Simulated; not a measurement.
# GaAs: geometry relaxation

- system: GaAs (2 atoms in the cell)
- method: DFT, PBE, PAW with the program's default frozen-core files, scalar-relativistic, no spin polarisation

The structure was built on a prototype by a generator; it need not be a known phase. It belongs to a series of runs on one base structure; here: rocksalt relaxed under pressure, PAW files.

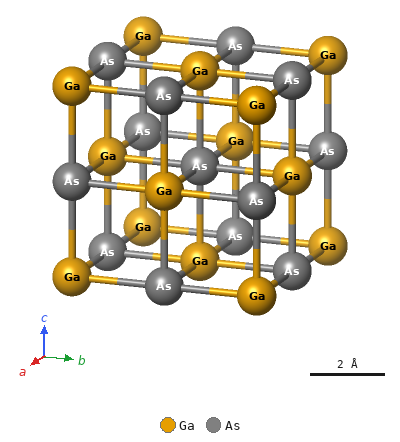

The structure as given in the input (ball-and-stick view of the cell 4 times as large as that of the calculation, set on its symmetry axes, seen slightly off an axis). Near neighbours in the crystal (not all of them lie inside the picture): Ga has 6 As at 2.70 Å; As has 6 Ga at 2.70 Å.

## Input file
```yaml
crystal:
  lattice:
    - [0.0, 2.6957908136, 2.6957908136]
    - [2.6957908136, 0.0, 2.6957908136]
    - [2.6957908136, 2.6957908136, 0.0]
  atoms:
    - { symbol: Ga, position: [0.0, 0.0, 0.0] }
    - { symbol: As, position: [0.5, 0.5, 0.5] }
kpoints:
  mp_grid: { grid: [13, 13, 13] }
scf:
  occupations: { method: fermi_dirac, width: 0.05 }
hamiltonian:
  xc: pbe
  pseudopotentials: { kind: paw }
output:
  forces: true
  stress: true
  eigenvalues: true
  write_density: true
  write_potential: true
  elf: true
  volumetric_format: npy
relax:
  f_tol: 0.005
  max_steps: 40
  cell: { p_target: 0.043, stress_tol: 0.03 }
```

Machine: 1 thread of AMD EPYC (Zen 5), 64 GiB of memory available, shared host.

Launched with:
```bash
dft run input.yaml --threads 1 --pin off --max-ram 3584MiB --backend cpu --events-out ev --progress --plain --runs-dir out
```

## Output
```
Engine: dft, x86_64-unknown-linux-gnu
Pseudopotentials: kind: paw
Pseudopotential: Ga, paw, valence charge 13, recommended cutoff 420 eV (normal), Ga.paw
Pseudopotential: As, paw, valence charge 15, recommended cutoff 420 eV (normal), As.paw
Functional definition: PBE
  parameter kappa = 0.804
  parameter beta = 0.06672455060314922
  exchange = pbe_x(kappa = kappa, mu = beta*pi^2/3)
  correlation = pbe_c(beta = beta)
Crystal: 2 atoms, lattice volume = 39.182 Å³
Basis set: ecut = 420 eV, 749 PW (Γ), exchange–correlation on 54×54×54 points (8 copies of the dense FFT grid, shifted against one another)
Bands: 18, of which v1, the nominal top of the filled ones, is band 14 counted from 1 (13 counted from 0)
Symmetry: 48 space group operations
Space group: Fm-3m (ITA 225), of the structure as read, at distance tolerance 3.4e-5 Å
k-points: 84 of 2197
Non-local potential: Ga, projectors of the file, l = 0: 2, l = 1: 2, l = 2: 3, l = 3: 1
Non-local potential: As, projectors of the file, l = 0: 2, l = 1: 2, l = 2: 3, l = 3: 1
PAW form: soft (Blöchl's): semilocal exchange-correlation on the pseudo side does not see the compensation charge
PAW one-centre angular grid: Ga, 590 points (default); XC on 64 Gauss nodes
PAW one-centre angular grid: As, 590 points (default); XC on 64 Gauss nodes
Initial density: superposition of atomic densities (neutral atoms: chi_scale 0, normalization atom), corrected by the library's trained network
Initial wavefunctions: pseudopotential atomic-orbital guess
Functional: x = pbe(κ = 0.804, μ = 0.2195149727645171), c = pbe(β = 0.06672455060314922)
SCF iter   1: F=—  HF=-8639.210521 eV  |F-HF|=—  |Δ(HF+E_count)|=         —  Δρ=2.63e-3  dr2=4.02e-3  ethr=1.77e-3  ⟨swp⟩=5.7  Hψ=6832  notcnv=0
preconditioner: auto → Kerker (q_TF=auto, 2.580 Å⁻¹)  [metal: Δε(μ)=0.018 eV  Ē_g=15.403 eV  σ=0.050 eV  W_gap=0.09  n_scr=14 (ndim 8)  ℏωp=25.2 eV  f_vac=0.000  D(μ)=1.51/eV (n_scr^D=14)]
SCF iter   2: F=—  HF=-8639.209363 eV  |F-HF|=—  |Δ(HF+E_count)|=   1.16e-3  Δρ=1.59e-3  dr2=1.28e-3  ethr=1.44e-5  ⟨swp⟩=1.4  Hψ=2246  notcnv=0
SCF iter   3: F=—  HF=-8639.209211 eV  |F-HF|=—  |Δ(HF+E_count)|=   1.53e-4  Δρ=6.85e-4  dr2=1.46e-4  ethr=4.57e-6  ⟨swp⟩=2.0  Hψ=2241  notcnv=0
SCF iter   4: F=—  HF=-8639.209092 eV  |F-HF|=—  |Δ(HF+E_count)|=   1.19e-4  Δρ=2.64e-4  dr2=1.67e-5  ethr=5.23e-7  ⟨swp⟩=2.0  Hψ=2283  notcnv=0
SCF iter   5: F=—  HF=-8639.209099 eV  |F-HF|=—  |Δ(HF+E_count)|=   7.18e-6  Δρ=7.30e-5  dr2=2.77e-6  ethr=5.98e-8  ⟨swp⟩=2.0  Hψ=2242  notcnv=0
SCF iter   6: F=—  HF=-8639.209100 eV  |F-HF|=—  |Δ(HF+E_count)|=   9.97e-7  Δρ=2.51e-5  dr2=3.08e-7  ethr=9.90e-9  ⟨swp⟩=2.0  Hψ=2272  notcnv=0
SCF iter   7: F=—  HF=-8639.209100 eV  |F-HF|=—  |Δ(HF+E_count)|=   1.35e-7  Δρ=1.36e-5  dr2=4.23e-8  ethr=3.57e-10  ⟨swp⟩=8.5  Hψ=10268  notcnv=0
SCF iter   8: F=-8639.209100 eV  HF=-8639.209100 eV  |F-HF|=1.97e-9  |Δ(HF+E_count)|=   5.02e-8  Δρ=2.03e-6  dr2=7.77e-10  ethr=1.51e-10  ⟨swp⟩=7.0  Hψ=8804  notcnv=0
SCF 1 converged in 8 iterations: F = -8639.209100 eV  dr2 = 7.77e-10
  greatest PAW one-centre occupation: 0.999 electrons in one spin orbital (limit 2), on the As atom at site 1 (counted from 0), in its partial waves of l = 2
relax step   1: F+E_penalty+E_count = -8639.20910002 eV  Δ(F+E_penalty+E_count) = +0.000e0 eV  max|allowed force component| = 5.473e-30 eV/Å  Δτ_max = 0.0000 Å  P = +0.043 GPa  Ω = 39.182 Å³  (8 SCF iters, dr2 threshold 1.00e-7 eV, accepted)
Initial density: handed on by an earlier stage of this run
Initial wavefunctions: pseudopotential atomic-orbital guess (no wavefunctions were taken with the density)
iter 1 solved again at ethr=4.90e-8 eV; its pass at ethr=3.10e-3 eV (dr2=1.37e-5 eV) is discarded
SCF iter   1: F=—  HF=-8639.209100 eV  |F-HF|=—  |Δ(HF+E_count)|=         —  Δρ=1.98e-6  dr2=8.58e-10  ethr=4.90e-8  ⟨swp⟩=2.9  Hψ=10376  notcnv=0
eigensolver tolerance schedule: the retry pair's looser diagonalisation over-reported the residual by 15992.87 of it (diagonalisation noise at 0.34 of the residual, at the tolerance the schedule requests for it); recorded, not acted on — ethr = c·dr2/N_el stays at c = 1.0e-1
preconditioner: auto → Kerker (q_TF=auto, 2.580 Å⁻¹)  [metal: Δε(μ)=0.016 eV  Ē_g=15.378 eV  σ=0.050 eV  W_gap=0.08  n_scr=14 (ndim 8)  ℏωp=25.2 eV  f_vac=0.000  D(μ)=1.53/eV (n_scr^D=14)]
SCF iter   2: F=—  HF=-8639.209100 eV  |F-HF|=—  |Δ(HF+E_count)|=   2.57e-7  Δρ=1.49e-6  dr2=3.12e-10  ethr=3.07e-12  ⟨swp⟩=2.6  Hψ=3061  notcnv=0
SCF iter   3: F=—  HF=-8639.209100 eV  |F-HF|=—  |Δ(HF+E_count)|=   1.04e-9  Δρ=3.52e-7  dr2=6.73e-11  ethr=1.12e-12  ⟨swp⟩=2.0  Hψ=2685  notcnv=0
SCF iter   4: F=—  HF=-8639.209100 eV  |F-HF|=—  |Δ(HF+E_count)|=  8.73e-11  Δρ=1.61e-7  dr2=6.19e-12  ethr=1.00e-12  ⟨swp⟩=4.2  Hψ=7739  notcnv=0
SCF iter   5: F=-8639.209100 eV  HF=-8639.209100 eV  |F-HF|=3.64e-12  |Δ(HF+E_count)|=  9.09e-12  Δρ=7.69e-8  dr2=2.17e-12  ethr=1.00e-12  ⟨swp⟩=5.0  Hψ=6298  notcnv=0
SCF 2 converged in 5 iterations: F = -8639.209100 eV  dr2 = 2.17e-12
relax step   2: F+E_penalty+E_count = -8639.20910002 eV  Δ(F+E_penalty+E_count) = -5.384e-10 eV  max|allowed force component| = 2.334e-30 eV/Å  Δτ_max = 0.0000 Å  P = +0.043 GPa  Ω = 39.182 Å³  stress off target by 7.12e-5 GPa  SCF on the basis re-selected at this cell (its energy is not comparable with the rows above)  (5 SCF iters)
```

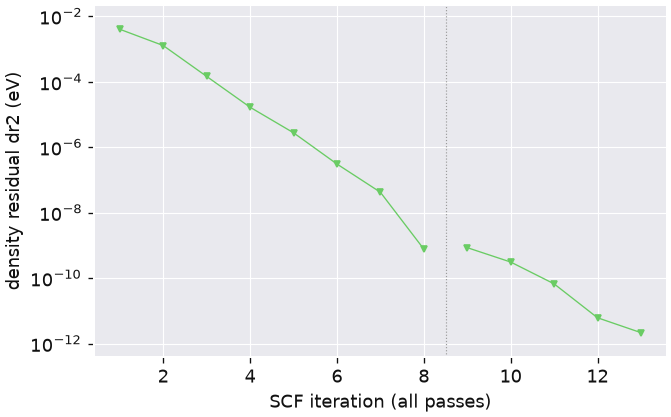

Convergence of the self-consistent field: density residual dr2 against the SCF iteration. The dotted lines part the SCF passes of the relaxation: geometry steps, rejected trials and re-solves on a re-selected basis. The passes take 8 and 5 iterations.

```
basis re-selected at this cell: Δ(F+E_penalty+E_count) = -5.384e-10 eV, ΔP = +0.000 GPa vs the last step (what re-selecting the basis moved, of the pressure what is left beyond the Pulay correction that the steps carried, after the strain that the cell walked since its last selection, with what the two solves' SCF thresholds leave and, on support functions, any second-order correction that the steps lacked; it is no measure of the basis error at this ecutwfc). This SCF's stress stands 7.12e-5 GPa from its target on what of the cell is left free (relax.cell.stress_tol is 3.00e-2 GPa) and its largest allowed force component is 2.33e-30 eV/Å (relax.f_tol is 5.00e-3 eV/Å): within both
SCF converged after 5 iterations
Free energy (F): -8639.209100 eV
Harris-Foulkes:  -8639.209100 eV  (|F-HF|=3.64e-12)
Internal energy: -8639.197267 eV  (E = F + TS)
E sigma→0 (E₀):  -8639.203184 eV
Entropy (-TS):   -0.011833 eV (-5.916 meV/atom)
Fermi energy:    10.110573 eV
--- Per-component energies (eV) ---
  E_band       = -258.965007
  E_kinetic    = 217.712935
  E_local      = -3403.193780  (includes V_loc(G=0)·N_el)
  E_nonlocal   = -246.563116
  E_hartree    = 1743.883449
  E_xc         = -148.121372
  E_vxc        = -136.948415  (∫ρ·V_xc dr)
  E_paw        = -3823.101112  (= ΣΔE_a)
  E_vpaw       = -177.739441  (= ΣTr[D̂ρ^β])
  E_aug_tail   = -0.000139  (compensation charges beyond the density's cutoff)
  E_ewald      = -2979.814132
  E_smearing   = -0.011833  (= −TS)
  E_closure    = 0.000000  (closes the sum)
  Σ components = -8639.209100   (vs F -8639.209100, Δ=0.00e0)
--- Forces (eV/Å), atoms counted from 1 ---
  atom   1  Ga     0.00000000    -0.00000000     0.00000000
  atom   2  As    -0.00000000    -0.00000000    -0.00000000
  max |Σ_I F_I| component: 2.10e-30 eV/Å
--- Stress (GPa, compression-positive) ---
        0.043071       0.000000       0.000000
        0.000000       0.043071      -0.000000
        0.000000      -0.000000       0.043071
  P = ⅓ Tr σ = 0.0431 GPa (0.431 kbar)
--- Band table (eV; the first three rows and the last of 84) ---
  k-point 0: bands = ["-25.2438", "-25.2438", "-25.2375", "-25.2375", "-25.2375", "-4.6143", "-4.6143", "-4.5964", "-4.5964", "-4.5964", "-2.9545", "9.9964", "10.1681", "10.1681", "10.1681", "17.4635", "17.4635", "17.4635"]
  k-point 1: bands = ["-25.2438", "-25.2438", "-25.2374", "-25.2374", "-25.2374", "-4.6157", "-4.6157", "-4.5966", "-4.5951", "-4.5951", "-2.8761", "8.7089", "10.1624", "10.1624", "11.2752", "16.9390", "17.0504", "17.0504"]
  k-point 2: bands = ["-25.2438", "-25.2438", "-25.2373", "-25.2371", "-25.2371", "-4.6202", "-4.6202", "-4.5973", "-4.5909", "-4.5909", "-2.6432", "7.2705", "10.1552", "10.1552", "12.1443", "16.0151", "16.0151", "16.2541"]
  k-point 83: bands = ["-25.2446", "-25.2430", "-25.2367", "-25.2361", "-25.2344", "-4.7344", "-4.6218", "-4.5917", "-4.5838", "-4.5537", "0.2397", "4.3344", "5.9396", "6.0055", "12.3155", "14.2999", "17.3041", "18.3679"]
--- Relaxed structure (1 steps of the walk, 1 accepted, 1 SCFs on fresh bases) ---
  F+E_penalty+E_count = -8639.20910002 eV   max|allowed force component| = 2.334e-30 eV/Å   (the final SCF, on the basis selected at the relaxed cell)
  cell:  # Å, volume = 39.1822 Å³
    - [0.0, 2.6957908136, 2.6957908136]
    - [2.6957908136, 0.0, 2.6957908136]
    - [2.6957908136, 2.6957908136, 0.0]
  atoms:
    - { symbol: Ga, position: [0.0, 0.0, 0.0] }
    - { symbol: As, position: [0.49999999999999994, 0.49999999999999994, 0.49999999999999994] }
```

## File rho_z.tsv
```
# z_ang	rho[e/angstrom^3]
# format = dft-planar-average/11
# lattice	0.000000000	2.695790814	2.695790814
# lattice	2.695790814	0.000000000	2.695790814
# lattice	2.695790814	2.695790814	0.000000000
# sites	2
# site	31	0.000000000	0.000000000	0.000000000
# site	33	2.695790814	2.695790814	2.695790814
0.000000	1.437825e0
0.141201	1.278819e0
0.282402	9.241418e-1
0.423603	5.934040e-1
0.564804	3.931368e-1
0.706004	3.041663e-1
0.847205	2.764632e-1
0.988406	2.836302e-1
1.129607	3.285878e-1
1.270808	4.338117e-1
1.412009	6.253964e-1
1.553210	9.008072e-1
1.694411	1.195047e0
1.835612	1.390920e0
1.976812	1.390920e0
2.118013	1.195047e0
2.259214	9.008072e-1
2.400415	6.253964e-1
2.541616	4.338117e-1
2.682817	3.285878e-1
2.824018	2.836302e-1
2.965219	2.764632e-1
3.106419	3.041663e-1
3.247620	3.931368e-1
3.388821	5.934040e-1
3.530022	9.241418e-1
3.671223	1.278819e0
```

## File v_z.tsv
```
# z_ang	v_es[eV]	v_tot[eV]
# format = dft-planar-average/11
# xc	pbe
# density_cutoff_ev	1680
# datasets	Ga=:simpson_from_first_knot:soft	As=:simpson_from_first_knot:soft
# lattice	0.000000000	2.695790814	2.695790814
# lattice	2.695790814	0.000000000	2.695790814
# lattice	2.695790814	2.695790814	0.000000000
# sites	2
# site	31	0.000000000	0.000000000	0.000000000
# site	33	2.695790814	2.695790814	2.695790814
0.000000	6.139341e0	-4.142864e0
0.141201	6.182584e0	-4.086750e0
0.282402	6.309626e0	-3.917827e0
0.423603	6.505415e0	-3.650643e0
0.564804	6.739262e0	-3.324834e0
0.706004	6.904855e0	-3.076589e0
0.847205	6.942650e0	-3.008060e0
0.988406	6.951747e0	-3.030943e0
1.129607	7.054225e0	-3.017363e0
1.270808	7.291900e0	-2.928945e0
1.412009	7.684056e0	-2.718064e0
1.553210	8.177261e0	-2.383429e0
1.694411	8.624448e0	-2.041748e0
1.835612	8.888265e0	-1.827924e0
1.976812	8.888265e0	-1.827924e0
2.118013	8.624448e0	-2.041748e0
2.259214	8.177261e0	-2.383429e0
2.400415	7.684056e0	-2.718064e0
2.541616	7.291900e0	-2.928945e0
2.682817	7.054225e0	-3.017363e0
2.824018	6.951747e0	-3.030943e0
2.965219	6.942650e0	-3.008060e0
3.106419	6.904855e0	-3.076589e0
3.247620	6.739262e0	-3.324834e0
3.388821	6.505415e0	-3.650643e0
3.530022	6.309626e0	-3.917827e0
3.671223	6.182584e0	-4.086750e0
```

## Trajectory as extended XYZ (Å, eV, eV/Å), 2 frames, from step=1 to step=2
```
2
Lattice="0.0000 2.6958 2.6958 2.6958 0.0000 2.6958 2.6958 2.6958 0.0000" Properties=species:S:1:pos:R:3:forces:R:3 step=1 energy=-8639.20910 pressure_GPa=0.04
Ga    0.0000    0.0000    0.0000    0.0000   0.0000   0.0000
As    2.6958    2.6958    2.6958    0.0000   0.0000   0.0000
2
Lattice="0.0000 2.6958 2.6958 2.6958 0.0000 2.6958 2.6958 2.6958 0.0000" Properties=species:S:1:pos:R:3:forces:R:3 step=2 energy=-8639.20910 pressure_GPa=0.04
Ga    0.0000    0.0000    0.0000    0.0000   0.0000   0.0000
As    2.6958    2.6958    2.6958    0.0000   0.0000   0.0000
```

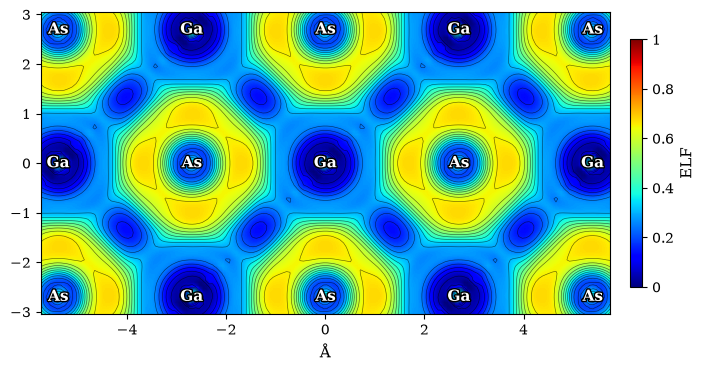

ELF on the (001) plane of the conventional cell. Atoms in the plane: Ga and As. Ga–As (2.70 Å): the ELF is about 0.60 at the midpoint. The strong features right at Ga lie inside the PAW spheres (semicore, d or f shells) and say nothing about bonding. In a PAW calculation such maps are meaningful between the atoms, not at the nuclei.

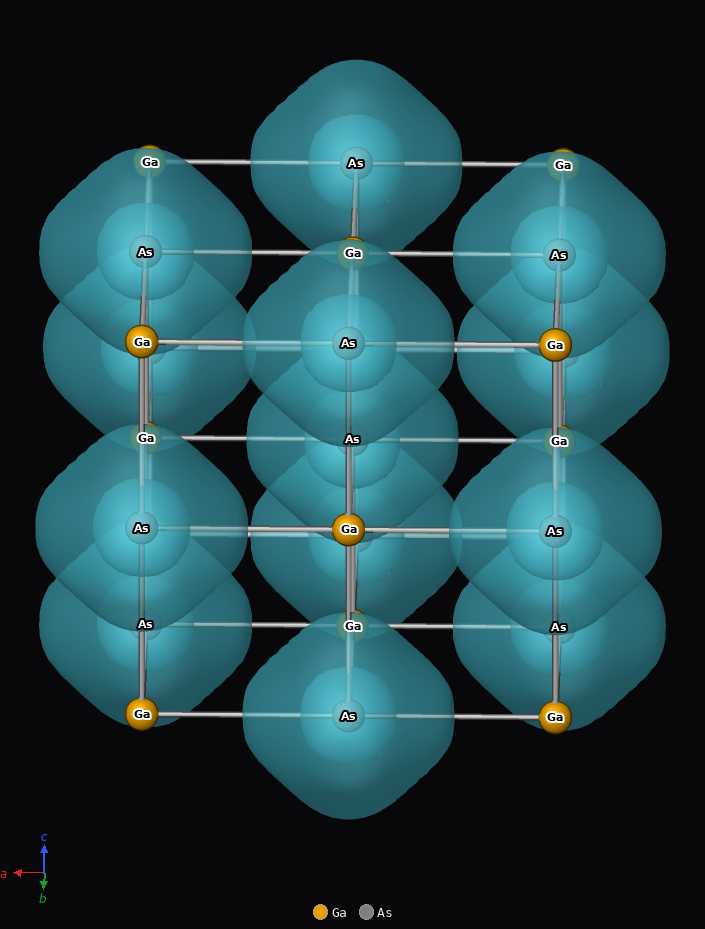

Isosurface of the electron localisation function at 0.55 (cyan), seen at an oblique angle. Core shells and regions of very low density are left out. Sticks mark near contacts. The outline is the cell set on symmetry axes. Values along some short contacts: Ga–As (2.70 Å): the ELF is about 0.60 at the midpoint.

## Key numbers

```csv
quantity,value
outcome,converged
space group (tolerance 0.01 Å),Fm-3m (225)
electrons treated,28
free energy,−8639.2091 eV
Fermi energy,10.111 eV
pressure,0.04 GPa
final volume,39.18 Å³
largest force (length of the vector) at the end,under 0.001 eV/Å
final cell,"a = 3.812 Å, b = 3.812 Å, c = 3.812 Å, α = 60.00°, β = 60.00°, γ = 60.00°"
wall time,3 s
peak memory,0.41 GiB
```
